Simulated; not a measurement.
```
Al N
1.0
     2.83285    0.00000    0.00000
    -1.41643    2.45332    0.00000
     0.00000    0.00000    4.84101
Al N
2 2
Cartesian
  0.0000 0.0000 0.0000
  0.0000 0.0000 2.4205
  0.0000 1.6356 1.2103
  1.4164 0.8178 3.6308
```

Space group P6₃/mmc; started from the NiAs prototype, which need not be the ambient phase.

Method: DFT, r2SCAN, plane waves, PAW.

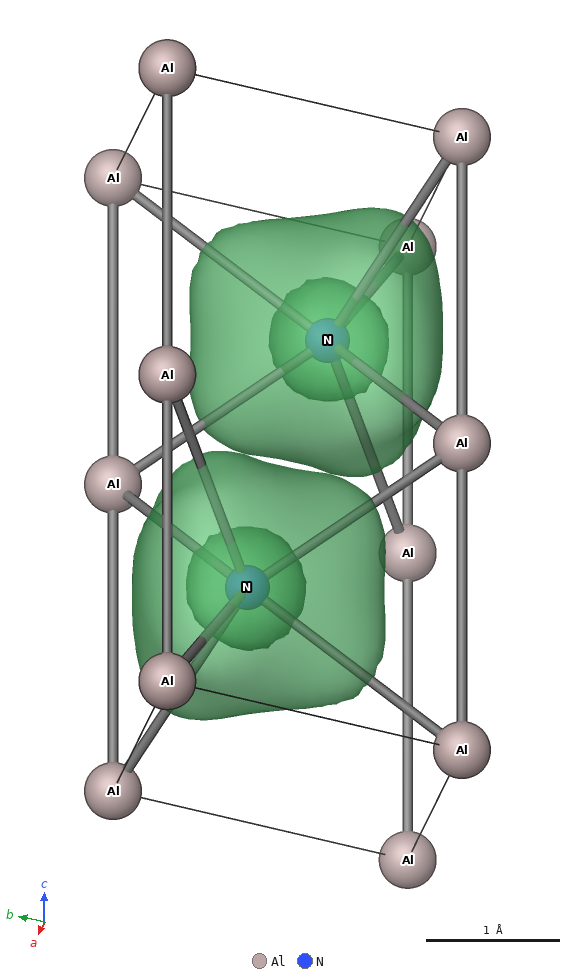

AlN. Isosurface of the electron localisation function at 0.7 (green), seen at an oblique angle. Only the valence region is drawn (cores and ρ < 0.01 e/Å³ removed). Sticks mark near contacts.

Core electrons are frozen (PAW), and the valence fields are smoothed inside the atomic spheres.

What do the ELF domains correspond to?

The surface consists of two regions on N in which the atom's valence shell and bonds are merged, counted in one cell of 4 atoms. Regions shared between cells count once.

Values along some short contacts:
Al–N (2.03 Å): the ELF peaks at about 0.85 in the valence shell of N, 0.8 Å from its nucleus, and is about 0.80 at the midpoint. Al–Al (2.42 Å): the ELF is about 0.25 at the midpoint: no shared electron pair shows on this line.

Run time: the r2SCAN relaxation behind this (4 atoms in its input) took 11 s of wall time on 2 threads of Arm Neoverse V2. Launch command: `dft run input.yaml --threads 2 --pin off --max-ram 2211MiB --backend cpu --events-out ev --progress --plain --runs-dir out`. The host was shared, and the program was a development build.
